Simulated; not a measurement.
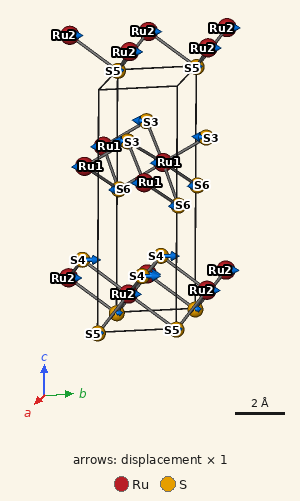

A relaxation of crystalline RuS2 (built on the SnS2-186 type type). The starting structure is drawn; blue arrows show the displacements (the part carried along by the change of the cell is left out), at their true length.

Style: ball-and-stick. Shown: the cell of the calculation, slightly off an axis.

Case: shaken.

The calculation used an electronic-structure code, DFT, PBEsol, plane waves, PAW. (plane-wave cutoff 420 eV; k-point mesh 6 × 6 × 2; occupations fermi dirac; smearing width 0.05 eV; no spin polarisation; cell and atoms relaxed; force threshold 0.01 eV/Å; at most 120 steps)

> Which element moves most?

Sulfur: up to 0.80 Å, against 0.58 Å for ruthenium.

> What happened in the run?

The energy falls by 117 meV per atom in 13 accepted moves (15 points after the start). The largest force component goes from 2 to 0.0015 eV/Å. Pressure: 4.58 GPa at the start and 0.00 GPa at the end. The SCF was repeated twice at an unchanged geometry on a basis and grid sized afresh for the cell, which shifted the energy by 0.8 meV per atom at most. The atom that moves furthest relative to the cell is S4 (0.80 Å along [1 2 0]). Largest moves by element: S 0.80 Å, Ru 0.58 Å. The volume changes by −1.7 %, with a 3.400 → 2.994 Å (−11.9 %), b 3.380 → 3.569 Å (+5.6 %), c 10.216 → 10.237 Å (+0.2 %), α 91.1° → 90.1°, β 91.2° → 90.0°, γ 120.6° → 114.8°. Some distances before and after: Ru1–S3 2.157 → 2.338 Å, Ru2–S5 2.455 → 2.339 Å, Ru1–S6 2.235 → 2.339 Å, Ru2–S4 2.268 → 2.363 Å. Bond angles that change, for instance: S4–Ru2–S5 84.4° → 101.4°, Ru2–S4–Ru2 94.7° → 78.6°, S4–Ru2–S4 94.7° → 78.6°. Within 0.06 Å the space group is P1 at the start and Cmce at the end; at a tighter tolerance it can be lower.

Limits of the set-up: without a dispersion correction the spacing of layers or molecules that only dispersion holds together is unreliable.

Run time: the PBEsol relaxation behind this (6 atoms in its input) took 70 s (wall time) on 2 threads of Intel Xeon Platinum 8488C (Sapphire Rapids), with a peak memory of 0.48 GiB. Command: `dft run input.yaml --threads 2 --pin off --max-ram 2211MiB --backend cpu --events-out ev --progress --plain --runs-dir out`. The host was shared with other jobs. The program was a development build.
